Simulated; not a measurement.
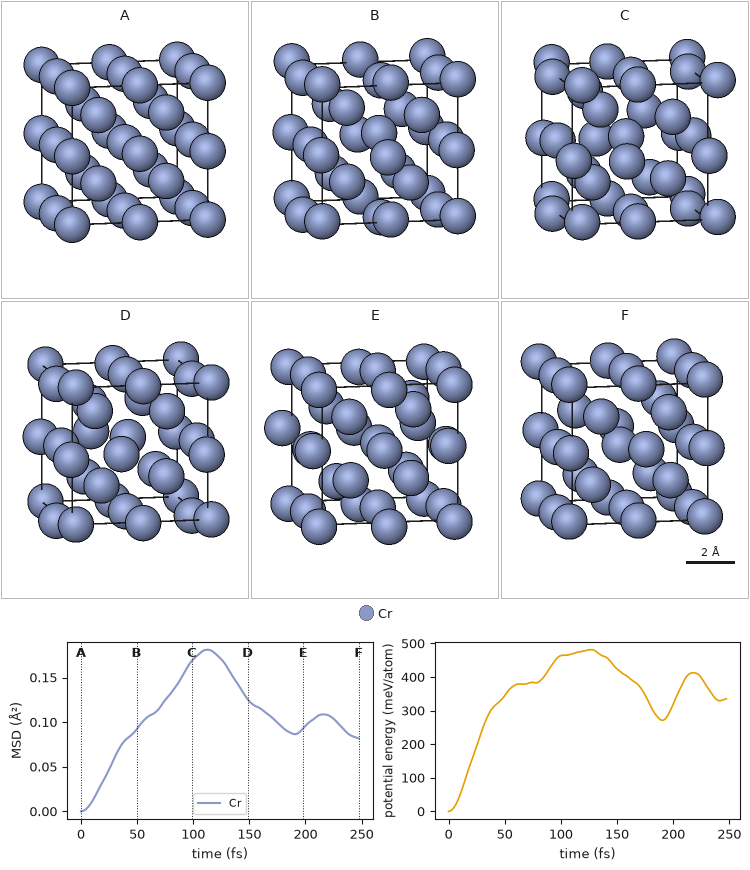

First-principles dynamics of a 16-atom cell of Cr, 248 fs long. The cell was cut from the bcc crystal. Frames (A at 0 fs, B at 50 fs, C at 99 fs, D at 148 fs, E at 198 fs, F at 248 fs) and the history of the run. Style: spheres-only. Shown: the simulation cell, slightly off an axis.

Method: DFT PBEsol, scalar-relativistic, plane waves, PAW. Set-up: plane-wave cutoff 420 eV; k-point mesh 2 × 2 × 2; Fermi-Dirac smearing 0.24 eV; volume 1.05 times that of the reference cell; Langevin thermostat (NVT); set temperature 2800 K; time step 2.25 fs; friction 0.02 per fs.

Question: What do the frames and curves show?

Answer: Root-mean-square distances from the starting positions over the second half, with the common drift of all atoms taken out: Cr 0.33 Å. That is small against the typical shortest distance between atoms in the first frame, about 2.5 Å: the atoms vibrate about their sites and the arrangement holds. Over the second half the temperature averages 2836 K (spread ±572 K). The potential energy in the second half lies on average 379 meV per atom above the first frame.

Limits of the set-up: the k-point mesh may be coarse for a cell with partly filled bands.

Cost: 12 min on 2 threads of Arm Neoverse V2, on a shared host, peak memory 0.82 GiB.
